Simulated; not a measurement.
# YCl3: what the fields show

```
Y Cl
1.0
     5.54247    0.00000    0.00000
     0.00000    5.54247    0.00000
     0.00000    0.00000    5.54247
Y Cl
2 6
Direct
  0.00000 0.00000 0.00000
  0.50000 0.50000 0.50000
  0.25000 0.00000 0.50000
  0.50000 0.75000 0.00000
  0.75000 0.00000 0.50000
  0.50000 0.25000 0.00000
  0.00000 0.50000 0.75000
  0.00000 0.50000 0.25000
```

Space group Pm-3n; a structure generated by program, which may or may not match a known phase.

Theory: DFT PBE, scalar-relativistic, plane waves, PAW.

The density is the valence pseudo-density of a PAW calculation; it isn't the true density close to the nuclei.

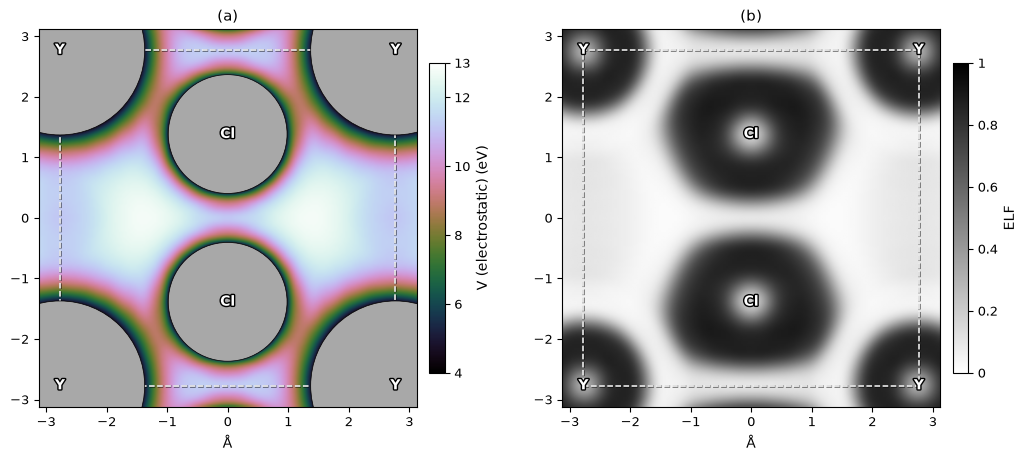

Figure 1. (a) electrostatic potential energy of an electron; (b) ELF on the (100) plane of the conventional cell. Grey discs cover the atomic cores in the potential map.

**What does the map show?**

The plane passes through Y and Cl nuclei. Y–Cl (3.10 Å): the ELF peaks at about 0.90 in the valence shell of Cl, 0.9 Å from its nucleus, and drops to about 0.05 between the two atoms: an ionic contact with no shared pair. The features right at Y lie inside the PAW spheres, where the map follows smoothed inner orbitals and isn't to be read closely. Outside the cores the potential energy rises away from the atoms and is highest about 1.9 Å from the nearest atoms; its zero is arbitrary.

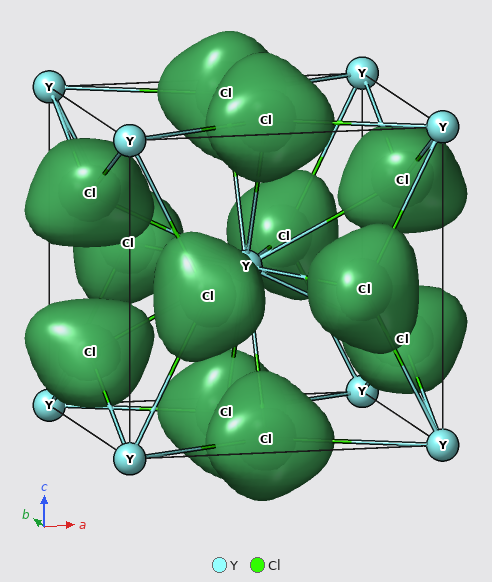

Figure 2. Isosurface of the ELF at 0.8 (green), seen slightly off an axis. Core shells and regions of very low density are left out. Sticks mark near contacts.

**Where are the electrons localised?**

The surface consists of six regions wrapped around Cl (the valence shell of each), counted in one cell of 8 atoms. Regions shared between cells count once.

**Which way does charge flow, and how much by Bader's partition?**

Electrons move from Y towards Cl. Bader charges: Y +2.17 and Cl −0.72 e.

**Does the calculation make it a metal, or give it a gap?**

It is gapped, with a Kohn–Sham gap of 1.4 eV on the k-point mesh, an upper bound to the gap of this method.

Timing: the PBE single point behind this (8 atoms in its input) took 48 s on one thread of Intel Xeon 6975P-C (Granite Rapids), with a peak memory of 0.68 GiB. The command was `dft run input.yaml --threads 1 --pin off --max-ram 2048MiB --backend cpu --events-out ev --progress --plain --runs-dir out`. The host was shared, and the program was a development build.
